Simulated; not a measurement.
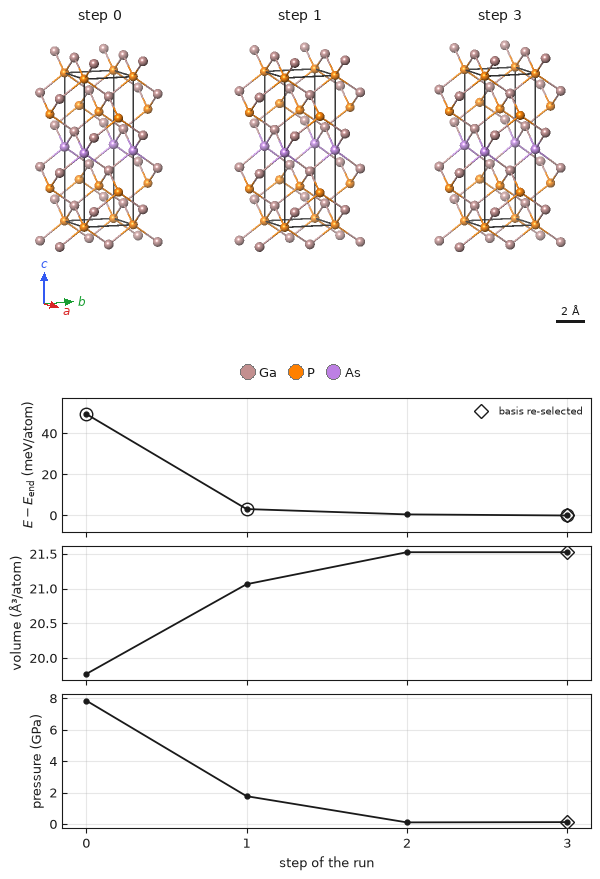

Frames of a relaxation of crystalline Ga$_{4}$AsP$_{3}$ (a generated structure, set up in P-4m2) (coarse preliminary run), marked on the history of the run. A ball-and-stick model of the cell of the calculation, seen slightly off an axis.

These are results of DFT PBE, scalar-relativistic, plane waves, PAW, not measurements.

The input:
```yaml
crystal:
  lattice:
    - [3.82405086, 0.0, 0.0]
    - [0.0, 3.82405086, 0.0]
    - [0.0, 0.0, 10.81604918]
  atoms:
    - { symbol: Ga, position: [0.5, 0.0, 0.625] }
    - { symbol: Ga, position: [0.0, 0.5, 0.875] }
    - { symbol: Ga, position: [0.5, 0.0, 0.125] }
    - { symbol: Ga, position: [0.0, 0.5, 0.375] }
    - { symbol: P, position: [0.0, 0.0, 0.0] }
    - { symbol: P, position: [0.5, 0.5, 0.25] }
    - { symbol: P, position: [0.5, 0.5, 0.75] }
    - { symbol: As, position: [0.0, 0.0, 0.5] }
basis:
  ecutwfc: 420
kpoints:
  mp_grid: { grid: [4, 4, 2] }
hamiltonian:
  xc: pbe
scf:
  occupations: { method: gaussian, width: 0.1 }
  lower_state_search: "off"
output:
  forces: true
  stress: true
  eigenvalues: true
relax:
  adjacent_minimum: "off"
  f_tol: 0.04
  max_steps: 70
  cell: { stress_tol: 0.4 }
```

Run as
```bash
dft run input.yaml --threads 1 --pin off --max-ram 2560MiB --backend cpu --events-out ev --progress --plain --runs-dir out
```

Question: What happens along the run?

Answer: The largest moves relative to the cell, 0.073 Å, are those of Ga1 and Ga4. Ga4 goes along −c. By element the largest moves are Ga 0.073 Å, P 0.047 Å. As stays in place. The volume changes by +8.9 %, with a = b 3.824 → 3.949 Å (+3.3 %), c 10.816 → 11.045 Å (+2.1 %). Among the contacts that change: Ga1–As8 2.342 → 2.452 Å, Ga2–P5 2.342 → 2.395 Å, Ga1–P7 2.342 → 2.394 Å. Among the angles between lasting bonds that change: Ga1–As8–Ga1 109.5° → 107.3°, As8–Ga4–As8 109.5° → 107.3°. The space group stays P-4m2 (No. 115). Over 2 accepted moves (3 points after the start) the energy falls by 49.5 meV per atom. The largest force component goes from 0.92 to 0.031 eV/Å. Pressure: 7.86 GPa at the start and 0.13 GPa at the end. At 1 point the geometry stayed and the basis and grid were re-selected for the new cell (energy shift of 0.5 meV per atom at most each time). Energy changes below include the shifts from bases selected anew. From step 0 to 1: Ga atoms move most (0.08 Å), volume +6.5 %, energy −46.3 meV per atom. From step 1 to 3: volume +2.2 %, energy −3.1 meV per atom.

```csv
step,"E − E(0), meV/atom","largest force component, eV/Å","pressure, GPa","volume, Å³/atom",note
0,0.00,0.9156,7.86,19.771,
1,-46.34,0.0490,1.78,21.064,
2,-48.94,0.0311,0.11,21.525,
3,-49.47,0.0314,0.13,21.525,"same geometry, new basis"
```

Cost: the PBE cell relaxation behind this (8 atoms in its input) took 19 s on one thread of Intel Xeon 6975P-C (Granite Rapids), with a peak memory of 0.46 GiB. The host was shared with other jobs. The program was a development build.
